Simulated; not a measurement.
## C: one change and its effect

System: C (P-1, 4 atoms in the cell).
Method of run A: DFT, PBE, plane waves, PAW, no spin polarisation.

The structure was made by a generator, so it may or may not be a known phase. Text and figures count atoms from 1; the logs count them from 0 in places.

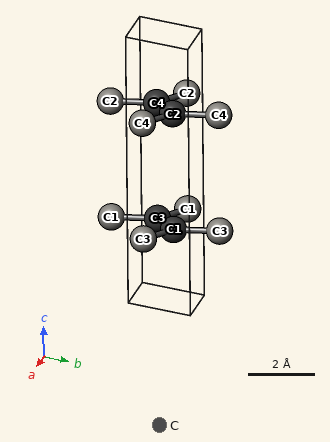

Figure 1. The starting structure (ball-and-stick view of the cell of the calculation, seen slightly off an axis; neighbours outside the cell are drawn fainter; atoms are numbered from 1 in the order of the input). Near neighbours in the crystal (not all of them lie inside the picture): C has 3 C at 1.42 to 1.43 Å.

### The input, run A
```yaml
crystal:
  lattice:
    - [2.4678489606, 0.0, 0.0]
    - [1.2338129027, 2.1374339134, 0.0]
    - [0.4559646003, 0.0966602936, 8.4909215262]
  atoms:
    - { symbol: C, position: [0.6947195992, 0.6720781789, 0.2847557859] }
    - { symbol: C, position: [0.6386280277, 0.6613350447, 0.7152445154] }
    - { symbol: C, position: [0.3613719723, 0.3386649553, 0.2847554846] }
    - { symbol: C, position: [0.3052804008, 0.3279218211, 0.7152442141] }
basis:
  ecutwfc: 420
kpoints:
  mp_grid: { grid: [12, 12, 4] }
hamiltonian:
  xc: pbe
scf:
  occupations: { method: gaussian, width: 0.02 }
  mixing: { algorithm: msr1, beta: 0.9 }
  n_extra_bands: 32
output:
  forces: true
  eigenvalues: true
  stress: true
relax:
  adjacent_minimum: "off"
  f_tol: 0.01
  max_steps: 80
  cell: { stress_tol: 0.05 }
```

Command:
```bash
dft run input.yaml --threads 1 --pin off --max-ram 2560MiB --backend cpu --events-out ev --progress --plain --runs-dir out
```

Hardware: 1 thread of Arm Neoverse V2, 24 GiB of memory available, shared host.

### Output, shortened to warnings, some set-up lines, iterations and results (run A)
```
Basis set: ecut = 420 eV, 845 PW (Γ), exchange–correlation on 36×36×120 points (8 copies of the dense FFT grid, shifted against one another)
Symmetry: 2 space group operations
k-points: 292 of 576
Initial density: superposition of atomic densities (neutral atoms: chi_scale 0, normalization atom), corrected by the library's trained network
[...]
SCF iter   1: F=—  HF=-1003.751596 eV  |F-HF|=—  |Δ(HF+E_count)|=         —  Δρ=3.38e-3  dr2=6.14e-3  ethr=1.77e-3  ⟨swp⟩=4.9  Hψ=42342  notcnv=0  defer=5927
SCF iter   2: F=—  HF=-1003.753148 eV  |F-HF|=—  |Δ(HF+E_count)|=   1.55e-3  Δρ=1.18e-3  dr2=8.43e-4  ethr=3.84e-5  ⟨swp⟩=3.2  Hψ=17606  notcnv=0  defer=7314
SCF iter   3: F=—  HF=-1003.752890 eV  |F-HF|=—  |Δ(HF+E_count)|=   2.58e-4  Δρ=3.51e-4  dr2=1.93e-4  ethr=5.27e-6  ⟨swp⟩=2.2  Hψ=8302  notcnv=0  defer=7314
SCF iter   4: F=—  HF=-1003.752846 eV  |F-HF|=—  |Δ(HF+E_count)|=   4.46e-5  Δρ=1.56e-4  dr2=2.29e-5  ethr=1.21e-6  ⟨swp⟩=2.2  Hψ=5732  notcnv=0  defer=7314
SCF iter   5: F=—  HF=-1003.752823 eV  |F-HF|=—  |Δ(HF+E_count)|=   2.22e-5  Δρ=4.59e-5  dr2=2.04e-6  ethr=1.43e-7  ⟨swp⟩=2.0  Hψ=6421  notcnv=0  defer=7314
[... 83 lines ...]
SCF iter   4: F=—  HF=-1003.764077 eV  |F-HF|=—  |Δ(HF+E_count)|=  8.58e-10  Δρ=1.24e-6  dr2=2.12e-9  ethr=2.49e-11  ⟨swp⟩=2.0  Hψ=12373  notcnv=0
SCF iter   5: F=—  HF=-1003.764077 eV  |F-HF|=—  |Δ(HF+E_count)|=  5.26e-10  Δρ=5.50e-7  dr2=3.94e-10  ethr=1.33e-11  ⟨swp⟩=1.0  Hψ=11680  notcnv=0
SCF iter   6: F=-1003.764077 eV  HF=-1003.764077 eV  |F-HF|=1.86e-11  |Δ(HF+E_count)|=  9.11e-11  Δρ=1.36e-7  dr2=2.54e-11  ethr=1.00e-12  ⟨swp⟩=3.1  Hψ=28606  notcnv=0
SCF 11 converged in 6 iterations: F = -1003.764077 eV  dr2 = 2.54e-11
relax step  11: F+E_penalty+E_count = -1003.76407652 eV  Δ(F+E_penalty+E_count) = -9.465e-4 eV  max|allowed force component| = 5.775e-4 eV/Å  Δτ_max = 0.0000 Å  P = +0.013 …
basis re-selected at this cell: Δ(F+E_penalty+E_count) = -9.465e-4 eV, ΔP = +0.015 GPa vs the last step (what re-selecting the basis moved, of the pressure what is left beyond the Pulay correction that the steps carried, after the strain that the cell walked since its last selection, with what the …
SCF converged after 6 iterations
Free energy (F): -1003.764077 eV
Harris-Foulkes:  -1003.764077 eV  (|F-HF|=1.86e-11)
Internal energy: -1003.764057 eV  (E = F + TS)
E sigma→0 (E₀):  -1003.764067 eV
Entropy (-TS):   -0.000019 eV (-0.005 meV/atom)
Fermi energy:    4.588921 eV
--- Per-component energies (eV) ---
  E_band       = -72.883961
  E_kinetic    = 363.203943
  E_local      = -906.922382  (includes V_loc(G=0)·N_el)
  E_nonlocal   = 109.134965
  E_hartree    = 313.182263
  E_xc         = -191.839295
  E_vxc        = -237.478602  (∫ρ·V_xc dr)
  E_paw        = -397.353090  (= ΣΔE_a)
  E_vpaw       = -27.186368  (= ΣTr[D̂ρ^β])
  E_aug_tail   = 0.000031  (compensation charges beyond the density's cutoff)
  E_ewald      = -293.170493
  E_smearing   = -0.000019  (= −TS)
  E_closure    = -0.000000  (closes the sum)
  Σ components = -1003.764077   (vs F -1003.764077, Δ=0.00e0)
--- Forces (eV/Å), atoms counted from 1 ---
  atom   1  C     -0.00012777    -0.00029855    -0.00000226
  atom   2  C     -0.00057748    -0.00033465    -0.00000180
  atom   3  C      0.00057748     0.00033465     0.00000180
  atom   4  C      0.00012777     0.00029855     0.00000226
  max |Σ_I F_I| component: 5.42e-20 eV/Å
--- Stress (GPa, compression-positive) ---
        0.004672      -0.001402       0.014550
       -0.001402       0.006383       0.002779
        0.014550       0.002779       0.029368
  P = ⅓ Tr σ = 0.0135 GPa (0.135 kbar)
--- Relaxed structure (9 steps of the walk, 9 accepted, 2 SCFs on fresh bases) ---
  F+E_penalty+E_count = -1003.76407652 eV   max|allowed force component| = 5.775e-4 eV/Å   (the final SCF, on the basis selected at the relaxed cell)
  cell:  # Å, volume = 44.9943 Å³
    - [2.4665975319700655, 6.8362055272124e-5, 0.009226166227052471]
    - [1.233246454170365, 2.136163243507185, 0.006458148851241556]
    - [0.4874797600219109, 0.1039450664787945, 8.541396067872428]
  atoms:
    - { symbol: C, position: [0.7120680954605838, 0.6744936168745154, 0.249728913343391] }
[...]
```

The input of run B differs as follows (lines with − go, lines with + come):
```diff
-  mixing: { algorithm: msr1, beta: 0.9 }
-  n_extra_bands: 32
```

What does this change do to the results?

Both reach the same energy, so the change doesn't alter the result. The SCF takes 72 iterations over all geometry steps against 71. On the same kind of shared host run B took about 0.47 times as long.

### Output, shortened to warnings, some set-up lines, iterations and results (run B)
```
Basis set: ecut = 420 eV, 845 PW (Γ), exchange–correlation on 36×36×120 points (8 copies of the dense FFT grid, shifted against one another)
Symmetry: 2 space group operations
k-points: 292 of 576
Initial density: superposition of atomic densities (neutral atoms: chi_scale 0, normalization atom), corrected by the library's trained network
[...]
SCF iter   1: F=—  HF=-1003.752068 eV  |F-HF|=—  |Δ(HF+E_count)|=         —  Δρ=3.50e-3  dr2=6.48e-3  ethr=1.77e-3  ⟨swp⟩=6.5  Hψ=21941  notcnv=0
SCF iter   2: F=—  HF=-1003.752129 eV  |F-HF|=—  |Δ(HF+E_count)|=   6.18e-5  Δρ=1.45e-3  dr2=6.34e-4  ethr=4.05e-5  ⟨swp⟩=3.3  Hψ=9164  notcnv=0
SCF iter   3: F=—  HF=-1003.752824 eV  |F-HF|=—  |Δ(HF+E_count)|=   6.95e-4  Δρ=4.09e-4  dr2=7.16e-5  ethr=3.96e-6  ⟨swp⟩=2.9  Hψ=7071  notcnv=0
SCF iter   4: F=—  HF=-1003.752823 eV  |F-HF|=—  |Δ(HF+E_count)|=   1.28e-6  Δρ=1.87e-4  dr2=2.23e-5  ethr=4.47e-7  ⟨swp⟩=2.2  Hψ=5640  notcnv=0
SCF iter   5: F=—  HF=-1003.752823 eV  |F-HF|=—  |Δ(HF+E_count)|=   3.81e-8  Δρ=7.01e-5  dr2=2.82e-6  ethr=1.39e-7  ⟨swp⟩=2.3  Hψ=4427  notcnv=0
[... 84 lines ...]
SCF iter   3: F=—  HF=-1003.764082 eV  |F-HF|=—  |Δ(HF+E_count)|=   2.02e-7  Δρ=3.46e-6  dr2=3.22e-9  ethr=1.69e-10  ⟨swp⟩=2.0  Hψ=5733  notcnv=0
SCF iter   4: F=—  HF=-1003.764082 eV  |F-HF|=—  |Δ(HF+E_count)|=   4.18e-9  Δρ=9.86e-7  dr2=1.25e-9  ethr=2.02e-11  ⟨swp⟩=2.5  Hψ=5587  notcnv=0
SCF iter   5: F=-1003.764082 eV  HF=-1003.764082 eV  |F-HF|=1.41e-10  |Δ(HF+E_count)|=  9.75e-11  Δρ=3.28e-7  dr2=3.15e-11  ethr=1.00e-12  ⟨swp⟩=3.9  Hψ=15292  notcnv=0
SCF 11 converged in 5 iterations: F = -1003.764082 eV  dr2 = 3.15e-11
relax step  11: F+E_penalty+E_count = -1003.76408195 eV  Δ(F+E_penalty+E_count) = -8.314e-4 eV  max|allowed force component| = 1.237e-3 eV/Å  Δτ_max = 0.0000 Å  P = +0.005 …
basis re-selected at this cell: Δ(F+E_penalty+E_count) = -8.314e-4 eV, ΔP = +0.013 GPa vs the last step (what re-selecting the basis moved, of the pressure what is left beyond the Pulay correction that the steps carried, after the strain that the cell walked since its last selection, with what the …
SCF converged after 5 iterations
Free energy (F): -1003.764082 eV
Harris-Foulkes:  -1003.764082 eV  (|F-HF|=1.41e-10)
Internal energy: -1003.764063 eV  (E = F + TS)
E sigma→0 (E₀):  -1003.764073 eV
Entropy (-TS):   -0.000018 eV (-0.005 meV/atom)
Fermi energy:    4.593908 eV
--- Per-component energies (eV) ---
  E_band       = -72.801618
  E_kinetic    = 363.199392
  E_local      = -906.205920  (includes V_loc(G=0)·N_el)
  E_nonlocal   = 109.133859
  E_hartree    = 312.867055
  E_xc         = -191.838157
  E_vxc        = -237.477157  (∫ρ·V_xc dr)
  E_paw        = -397.352639  (= ΣΔE_a)
  E_vpaw       = -27.185818  (= ΣTr[D̂ρ^β])
  E_aug_tail   = 0.000031  (compensation charges beyond the density's cutoff)
  E_ewald      = -293.567686
  E_smearing   = -0.000018  (= −TS)
  E_closure    = -0.000000  (closes the sum)
  Σ components = -1003.764082   (vs F -1003.764082, Δ=0.00e0)
--- Forces (eV/Å), atoms counted from 1 ---
  atom   1  C     -0.00076371    -0.00119069     0.00012788
  atom   2  C     -0.00123677    -0.00122579    -0.00013101
  atom   3  C      0.00123677     0.00122579     0.00013101
  atom   4  C      0.00076371     0.00119069    -0.00012788
  max |Σ_I F_I| component: 2.17e-19 eV/Å
--- Stress (GPa, compression-positive) ---
       -0.010259      -0.003367       0.014630
       -0.003367      -0.004085       0.002724
        0.014630       0.002724       0.029652
  P = ⅓ Tr σ = 0.0051 GPa (0.051 kbar)
--- Relaxed structure (9 steps of the walk, 9 accepted, 2 SCFs on fresh bases) ---
  F+E_penalty+E_count = -1003.76408195 eV   max|allowed force component| = 1.237e-3 eV/Å   (the final SCF, on the basis selected at the relaxed cell)
  cell:  # Å, volume = 44.9686 Å³
    - [2.4666279182476503, 7.377851671884773e-5, 0.010810663875861631]
    - [1.2332663371982648, 2.1361892100680944, 0.007504853653430783]
    - [0.4929372349456923, 0.10495822587429973, 8.536672104918011]
  atoms:
    - { symbol: C, position: [0.7144444781201654, 0.674791507003996, 0.24855088735271938] }
[...]
```

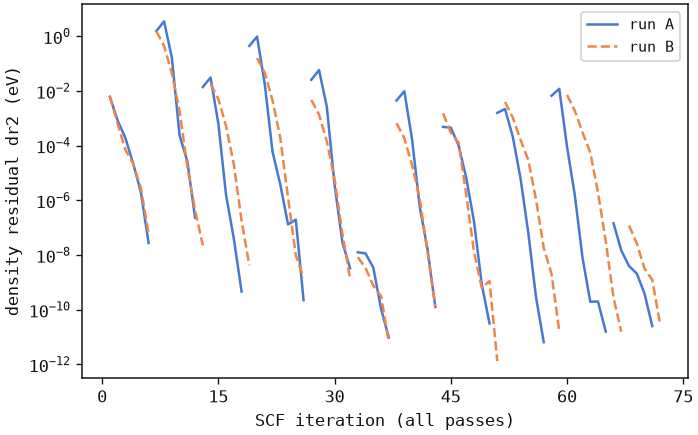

Figure 2. Convergence of the two runs: density residual dr2 against the SCF iteration. A break in a curve parts two SCF passes. Run A takes 71 iterations in all, and run B takes 72.

### The two runs side by side

| quantity | run A | run B |
| --- | --- | --- |
| outcome | converged | converged |
| free energy per atom (eV) | −250.9410 | −250.9410 |
| gap on the mesh (eV) | 0.05 | 0.05 |
| pressure (GPa) | 0.01 | 0.01 |
| volume per atom (Å³) | 11.25 | 11.24 |
| largest force (eV/Å) | 0.001 | 0.002 |
| SCF iterations | 71 | 72 |
| irreducible k-points | 292 | 292 |
| wall time (shared host) | 3.2 min | 90 s |
